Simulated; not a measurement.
# LaNiO3, 5 atoms: a single-point run on CPU cores

The task is a converged self-consistent solution for LaNiO3 in a cell of 5 atoms. How long does it take, and what comes out?

Program: an electronic-structure code early development. Level of theory: run time, single point, PBE, NC. These are calculated values, not measurements.

## Step 1: The system as given

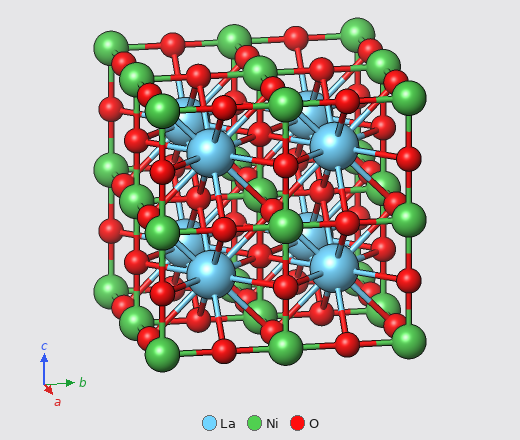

The starting structure, seen slightly off an axis (lanthanum blue, nickel green, oxygen red). 2×2×2 cells are drawn. Atoms on the faces are drawn again on the opposite ones.

As a file:

```
CELL_PARAMETERS angstrom
3.84000 0.00000 0.00000
0.00000 3.84000 0.00000
0.00000 0.00000 3.84000
ATOMIC_POSITIONS crystal
La 0.50000 0.50000 0.50000
Ni 0.00000 0.00000 0.00000
O 0.50000 0.00000 0.00000
O 0.00000 0.50000 0.00000
O 0.00000 0.00000 0.50000
```

## Step 2: The run

Contents of input.yaml:

```yaml
crystal:
  lattice:
    - [3.84, 0, 0]
    - [0, 3.84, 0]
    - [0, 0, 3.84]
  atoms:
    - { symbol: La, position: [0.5, 0.5, 0.5] }
    - { symbol: Ni, position: [0, 0, 0], spin: 1.0 }
    - { symbol: O, position: [0.5, 0, 0] }
    - { symbol: O, position: [0, 0.5, 0] }
    - { symbol: O, position: [0, 0, 0.5] }
kpoints:
  mp_grid: { grid: [4, 4, 4], shift: [0, 0, 0] }
hamiltonian:
  xc: pbe
  pseudopotentials: { kind: nc }
scf:
  occupations: { method: fermi_dirac }
  algorithm: direct_min
magnetization:
  spin_polarized: true
```

Launch:

```bash
$ dft run input --backend cpu --max-ram 8GiB --threads 2 --events-out ev
```

Output is read from the event file ev (JSON lines; wall_s counts from the launch). Shown abridged and rounded, without the events on hardware, phases and memory, routine notices, empty fields, tables of k points and occupations, and bookkeeping fields. The stream was stored slimmed: long arrays are kept only as their count, sum of squares and largest size, and of events that repeat many times not all were kept.

ev:

```text
{"event":"step_started","wall_s":0.330,"data":{"kind":"scf"}}
{"event":"scf_started","wall_s":0.358,"data":{"index":0,"role":"production"}}
{"event":"scf_iter","wall_s":1.780,"data":{"iter":1,"output_side_evaluated":false,"harris_foulkes_ev":-6988.265768,"e_count_term_ev":0.0,"delta":0.141165,"dr2_ev":14.267929,"dr2_mag_ev":1.139752,"dr2_mag_gated":true,"dr2_onsite_gated":false,"dr2_pauli_tau_gated":false,"ethr_ev":0.03051,"mixer_reset":false,"mag_mub":0.130162,"minority_exchange_residual_ev":0.0,"beta_mag":0.3,"m_abs_mub":0.216213}}
{"event":"scf_iter","wall_s":3.298,"data":{"iter":2,"output_side_evaluated":false,"harris_foulkes_ev":-6987.211206,"e_count_term_ev":0.0,"abs_delta_harris_foulkes_plus_count_term_ev":1.054562,"delta":0.06713,"dr2_ev":1.85247,"dr2_mag_ev":0.305741,"dr2_mag_gated":true,"dr2_onsite_gated":false,"dr2_pauli_tau_gated":false,"band_drift_ev":3.521912,"ethr_ev":0.002762,"mixer_reset":false,"mag_mub":0.302977,"minority_exchange_residual_ev":0.0,"beta_mag":0.3,"m_abs_mub":0.397833}}
{"event":"scf_iter","wall_s":4.417,"data":{"iter":3,"output_side_evaluated":false,"harris_foulkes_ev":-6987.100852,"e_count_term_ev":0.0,"abs_delta_harris_foulkes_plus_count_term_ev":0.110354,"delta":0.04547,"dr2_ev":0.842352,"dr2_mag_ev":0.193873,"dr2_mag_gated":true,"dr2_onsite_gated":false,"dr2_pauli_tau_gated":false,"band_drift_ev":0.743964,"ethr_ev":0.0004771,"mixer_reset":false,"mag_mub":0.258653,"minority_exchange_residual_ev":0.0,"beta_mag":0.3,"m_abs_mub":0.349146,"period2_ratio":0.725059}}
{"event":"scf_iter","wall_s":5.619,"data":{"iter":4,"output_side_evaluated":false,"harris_foulkes_ev":-6986.96601,"e_count_term_ev":0.0,"abs_delta_harris_foulkes_plus_count_term_ev":0.134842,"delta":0.03061,"dr2_ev":0.237184,"dr2_mag_ev":0.119253,"dr2_mag_gated":true,"dr2_onsite_gated":false,"dr2_pauli_tau_gated":false,"band_drift_ev":1.038615,"ethr_ev":0.000217,"mixer_reset":false,"mag_mub":0.244818,"minority_exchange_residual_ev":0.0,"beta_mag":0.3,"m_abs_mub":0.3185,"period2_ratio":1.655386}}
{"event":"scf_iter","wall_s":6.622,"data":{"iter":5,"output_side_evaluated":false,"harris_foulkes_ev":-6986.934237,"e_count_term_ev":0.0,"abs_delta_harris_foulkes_plus_count_term_ev":0.03177,"delta":0.01545,"dr2_ev":0.04699,"dr2_mag_ev":0.07251,"dr2_mag_gated":true,"dr2_onsite_gated":false,"dr2_pauli_tau_gated":false,"band_drift_ev":0.663483,"ethr_ev":6.109e-05,"mixer_reset":false,"mag_mub":0.223068,"minority_exchange_residual_ev":0.0,"beta_mag":0.3,"m_abs_mub":0.290338,"period2_ratio":0.376171}}
{"event":"scf_iter","wall_s":7.422,"data":{"iter":6,"output_side_evaluated":false,"harris_foulkes_ev":-6986.937645,"e_count_term_ev":0.0,"abs_delta_harris_foulkes_plus_count_term_ev":0.003407,"delta":0.01048,"dr2_ev":0.005547,"dr2_mag_ev":0.05267,"dr2_mag_gated":true,"dr2_onsite_gated":false,"dr2_pauli_tau_gated":false,"band_drift_ev":0.152813,"ethr_ev":1.21e-05,"mixer_reset":false,"mag_mub":0.198816,"minority_exchange_residual_ev":0.0,"beta_mag":0.3,"m_abs_mub":0.261858,"period2_ratio":0.587709}}
{"event":"scf_iter","wall_s":8.405,"data":{"iter":7,"output_side_evaluated":false,"harris_foulkes_ev":-6986.941542,"e_count_term_ev":0.0,"abs_delta_harris_foulkes_plus_count_term_ev":0.003898,"delta":0.008916,"dr2_ev":0.002083,"dr2_mag_ev":0.03663,"dr2_mag_gated":true,"dr2_onsite_gated":false,"dr2_pauli_tau_gated":false,"band_drift_ev":0.03525,"ethr_ev":1.429e-06,"mixer_reset":false,"mag_mub":0.180782,"minority_exchange_residual_ev":0.0,"beta_mag":0.3,"m_abs_mub":0.238584,"period2_ratio":0.871495}}
{"event":"scf_iter","wall_s":9.326,"data":{"iter":8,"output_side_evaluated":false,"harris_foulkes_ev":-6986.9452,"e_count_term_ev":0.0,"abs_delta_harris_foulkes_plus_count_term_ev":0.003658,"delta":0.007277,"dr2_ev":9.507e-05,"dr2_mag_ev":0.02664,"dr2_mag_gated":true,"dr2_onsite_gated":false,"dr2_pauli_tau_gated":false,"band_drift_ev":0.0378,"ethr_ev":5.364e-07,"mixer_reset":true,"mag_mub":0.163541,"minority_exchange_residual_ev":0.0,"beta_mag":0.3,"m_abs_mub":0.216263}}
{"event":"scf_iter","wall_s":11.821,"data":{"iter":9,"output_side_evaluated":false,"harris_foulkes_ev":-6986.947177,"e_count_term_ev":0.0,"abs_delta_harris_foulkes_plus_count_term_ev":0.001976,"delta":0.006224,"dr2_ev":5.948e-05,"dr2_mag_ev":0.01957,"dr2_mag_gated":true,"dr2_onsite_gated":false,"dr2_pauli_tau_gated":false,"band_drift_ev":0.02356,"ethr_ev":2.449e-08,"mixer_reset":true,"mag_mub":0.148709,"minority_exchange_residual_ev":0.0,"m_abs_mub":0.196637}}
{"event":"scf_iter","wall_s":15.635,"data":{"iter":10,"output_side_evaluated":false,"harris_foulkes_ev":-6986.953862,"e_count_term_ev":0.0,"abs_delta_harris_foulkes_plus_count_term_ev":0.006685,"delta":0.001688,"dr2_ev":0.0005056,"dr2_mag_ev":0.0007342,"dr2_mag_gated":true,"dr2_onsite_gated":false,"dr2_pauli_tau_gated":false,"band_drift_ev":0.138519,"ethr_ev":1.532e-08,"mixer_reset":false,"mag_mub":0.03557,"minority_exchange_residual_ev":0.0,"m_abs_mub":0.04665}}
{"event":"scf_iter","wall_s":19.321,"data":{"iter":11,"output_side_evaluated":false,"harris_foulkes_ev":-6986.954099,"e_count_term_ev":0.0,"abs_delta_harris_foulkes_plus_count_term_ev":0.0002373,"delta":0.0001364,"dr2_ev":1.364e-05,"dr2_mag_ev":2.223e-06,"dr2_mag_gated":true,"dr2_onsite_gated":false,"dr2_pauli_tau_gated":false,"band_drift_ev":0.04323,"ethr_ev":1.532e-08,"mixer_reset":false,"mag_mub":0.002015,"minority_exchange_residual_ev":0.0,"m_abs_mub":0.002675}}
{"event":"scf_iter","wall_s":22.541,"data":{"iter":12,"output_side_evaluated":false,"harris_foulkes_ev":-6986.954097,"e_count_term_ev":0.0,"abs_delta_harris_foulkes_plus_count_term_ev":2.599e-06,"delta":3.652e-05,"dr2_ev":1.351e-07,"dr2_mag_ev":5.033e-07,"dr2_mag_gated":true,"dr2_onsite_gated":false,"dr2_pauli_tau_gated":false,"band_drift_ev":0.003799,"ethr_ev":3.513e-09,"mixer_reset":false,"mag_mub":0.001162,"minority_exchange_residual_ev":0.0,"m_abs_mub":0.001499}}
{"event":"scf_iter","wall_s":28.139,"data":{"iter":13,"output_side_evaluated":false,"harris_foulkes_ev":-6986.954097,"e_count_term_ev":0.0,"abs_delta_harris_foulkes_plus_count_term_ev":2.32e-07,"delta":1.028e-05,"dr2_ev":1.25e-08,"dr2_mag_ev":4.205e-08,"dr2_mag_gated":true,"dr2_onsite_gated":false,"dr2_pauli_tau_gated":false,"band_drift_ev":0.000889,"ethr_ev":3.479e-11,"mixer_reset":false,"mag_mub":0.0003119,"minority_exchange_residual_ev":0.0,"m_abs_mub":0.000393}}
{"event":"scf_iter","wall_s":33.782,"data":{"iter":14,"free_energy_ev":-6986.954097,"output_side_evaluated":true,"harris_foulkes_ev":-6986.954097,"e_count_term_ev":0.0,"abs_delta_harris_foulkes_plus_count_term_ev":1.57e-08,"delta":1.492e-06,"dr2_ev":5.723e-10,"dr2_mag_ev":5.879e-10,"dr2_mag_gated":true,"dr2_onsite_gated":false,"dr2_pauli_tau_gated":false,"band_drift_ev":0.0002976,"ethr_ev":3.22e-12,"mixer_reset":false,"mag_mub":3.709e-05,"minority_exchange_residual_ev":0.0,"m_abs_mub":5.234e-05}}
{"event":"scf_iter","wall_s":37.560,"data":{"iter":15,"free_energy_ev":-6986.954097,"output_side_evaluated":true,"harris_foulkes_ev":-6986.954097,"e_count_term_ev":0.0,"abs_delta_harris_foulkes_plus_count_term_ev":1.819e-11,"delta":1.499e-06,"dr2_ev":5.677e-10,"dr2_mag_ev":5.95e-10,"dr2_mag_gated":true,"dr2_onsite_gated":false,"dr2_pauli_tau_gated":false,"band_drift_ev":1.715e-11,"ethr_ev":1e-12,"mixer_reset":false,"mag_mub":3.709e-05,"minority_exchange_residual_ev":0.0,"m_abs_mub":5.175e-05}}
{"event":"scf_done","wall_s":37.560,"data":{"n_iterations":15,"n_hpsi":56639,"n_hpsi_bands":4453,"free_energy_ev":-6986.954097,"lagrangian_ev":-6986.954097,"components":{"e_band":-297.275357,"e_kinetic":3464.867807,"e_local":-6120.185947,"e_nonlocal":-1141.682389,"e_hartree":2338.436586,"e_xc":-1206.067403,"e_vxc":-1177.146864,"e_exx":0.0,"e_hubbard":0.0,"e_vhub":0.0,"e_paw":0.0,"e_vpaw":0.0,"e_vtau":0.0,"e_constraint_dc":0.0,"e_ewald":-4322.255075,"e_disp":0.0,"e_smearing":-0.06768,"e_veff_alias":-4.638e-11,"e_penalty":0.0},"n_electrons":47.0,"spin_occupation_sums":[23.500019,23.499981],"spin_contamination":7.357e-11,"fermi_energy_ev":13.229759,"magnetization_mub":3.709e-05,"absolute_magnetization_mub":5.175e-05,"site_moments_mub":[-9.049e-07,3.541e-05,1.559e-06,1.559e-06,1.559e-06],"missing_band_search":"by_band_table","post_processed":false,"stopped_at_budget":false,"ns_held":false,"mixing_algorithm":"MSR1","dielectric_reading":{"verdict":"not_negative","lowest":0.314012,"residual":0.007977}}}
{"event":"finished","wall_s":37.561,"data":{"n_iterations":15,"converged":true,"free_energy_ev":-6986.954097,"memory":{"peak_rss_gib":0.771301}}}
{"event":"step_finished","wall_s":37.574,"data":{"kind":"scf"}}
```

Wall time 38 s (2 threads of Arm Neoverse V2 (Grace), shared host); peak memory 0.9 GiB. 

## Step 3: What the events give

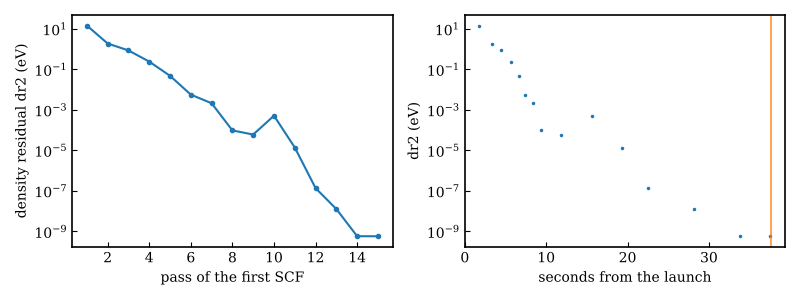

Density residual in the first SCF (left) and of all passes against time (right; orange lines mark finished steps).

Where the time went, from the events:

| stage | seconds | share (%) |
| --- | --- | --- |
| start-up | 0.36 | 1 |
| first SCF | 37 | 99 |
| all after it | 0.014 | 0 |

## Step 4: What came out

| quantity | value |
| --- | --- |
| time per pass of the first SCF | 2.5 s |
| free energy | -6986.9541 eV (-1397.3908 eV/atom) |
| electrons solved for | 47 |
| SCF passes in all | 15 |
| wall time | 38 s (2 threads of Arm Neoverse V2 (Grace), shared host) |

**Reading.** The largest share of the engine's clock (99 %) was the first SCF.
